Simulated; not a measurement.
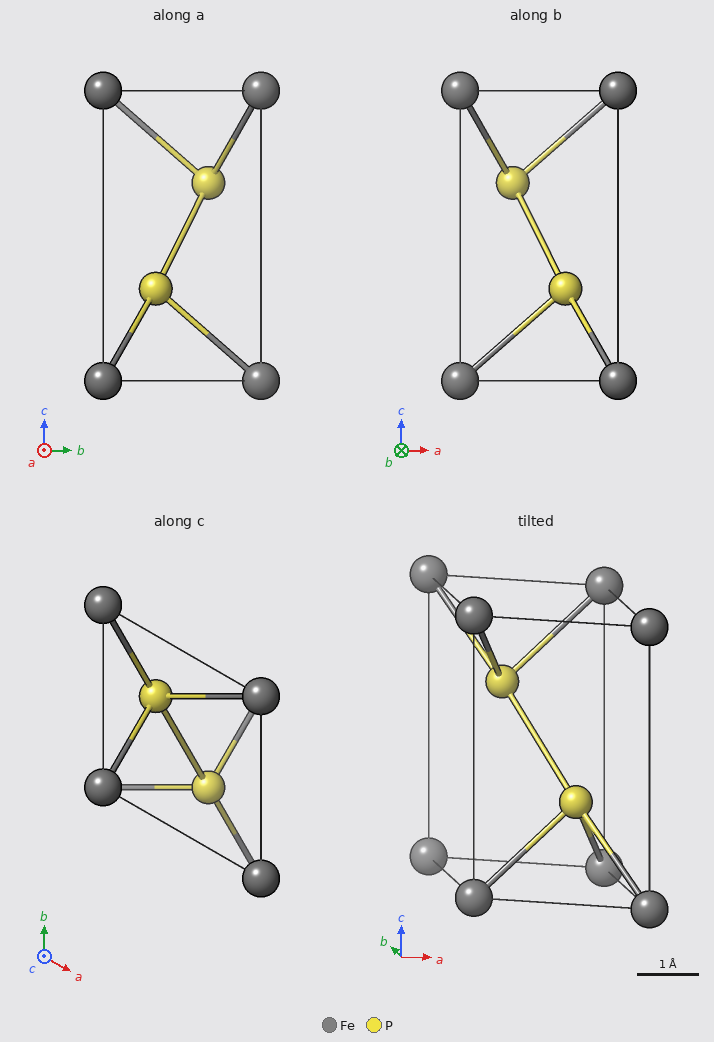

The structure above is drawn in ball-and-stick style and viewed along the a axis, along the b axis, along the c axis and slightly off an axis. Thin lines show the conventional unit cell, with boundary atoms drawn in all their periodic places.

Lattice parameters: a = 3.008 Å, b = 3.008 Å, c = 4.790 Å, α = 90.00°, β = 90.00°, γ = 120.00°.

**Record the structure as a table of Wyckoff sites, with free fractional coordinates to two decimals.**

Space group P-3m1 (No. 164).
| atom | site | x | y | z |
| --- | --- | --- | --- | --- |
| Fe | 1a | 0.00 | 0.00 | 0.00 |
| P | 2d | 0.6667 | 0.3333 | 0.32 |

The structure was taken from a structure type filled with these elements by a generator (whether the compound takes this form wasn't checked). Earlier steps of the study, as a rule a relaxation of our own, may have changed the cell and positions, so they can lie some per cent off the listed ones. The program was used for an electronic-structure calculation on it.

Run time: the PBE single point behind this (6 atoms in its input) took 61 s of wall time on 2 threads of Arm Neoverse V2, with a peak memory of 0.87 GiB. The host was shared, and the program was a development build.
